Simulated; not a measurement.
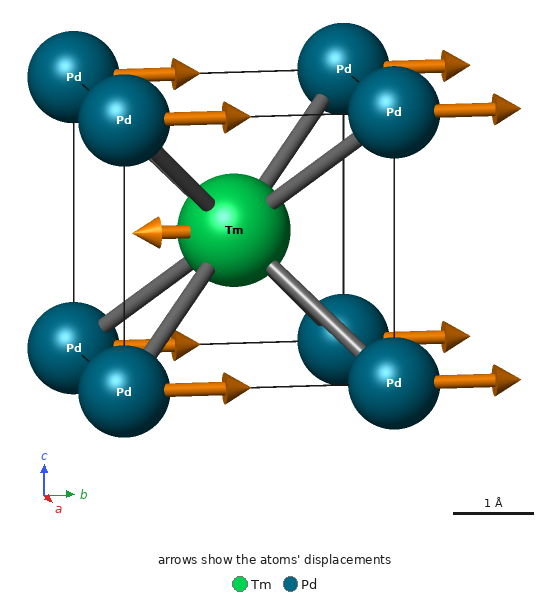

The lowest optical mode of solid TmPd (a generated structure), space group Pm-3m (No. 221), at the zone centre. The orange arrows give the relative displacements of the atoms. Style: ball-and-stick. Shown: the cell of the calculation, slightly off an axis.

Level of theory: DFT PBE, scalar-relativistic, plane waves, PAW; 4f electrons in the core of a trivalent norm-conserving potential.

Input
```yaml
crystal:
  lattice:
    - [3.4597824449, 0.0, 0.0]
    - [0.0, 3.4597824449, 0.0]
    - [0.0, 0.0, 3.4597824449]
  atoms:
    - { symbol: Tm, position: [0.5, 0.5, 0.5] }
    - { symbol: Pd, position: [0.0, 0.0, 0.0] }
basis:
  ecutwfc: 690
kpoints:
  mp_grid: { grid: [16, 16, 16] }
hamiltonian:
  xc: pbe
  pseudopotentials:
    kind: paw
    paw: { Tm: "pseudopotentials/pbe/nc/lanthanide_3plus/Tm.nc.paw" }
scf:
  occupations: { method: fermi_dirac, width: 0.15 }
output:
  eigenvalues: true
phonons:
  method: dfpt
  eigenvectors: true
```

Launched with:
```bash
dft run input.yaml --threads 1 --pin off --max-ram 2560MiB --backend cpu --events-out ev --progress --plain --runs-dir out
```

The frequencies depend somewhat on the k-mesh and the smearing.

Question: Is this crystal at a minimum with respect to the drawn distortion?

Answer: Yes: this softest mode has a real frequency, and so have all others here. That speaks for this wave vector alone: the rest of the zone isn't judged here. This is the T₁u mode (triply degenerate; one member of the set is drawn) at 108 cm⁻¹, the only optical level, infrared-active by symmetry. The Pd sublattice moves against the Tm sublattice, along b; the kinetic energy is shared as Pd 61 %, Tm 39 %. In this calculation the crystal has no gap, so free carriers would screen its infrared response.

Time and hardware: the PBE phonon run behind this took 5.9 min of wall time on one thread of Intel Xeon at 2.5 GHz (Skylake/Cascade Lake), with a peak memory of 1.6 GiB. The host was shared with other jobs. The program was a development build.
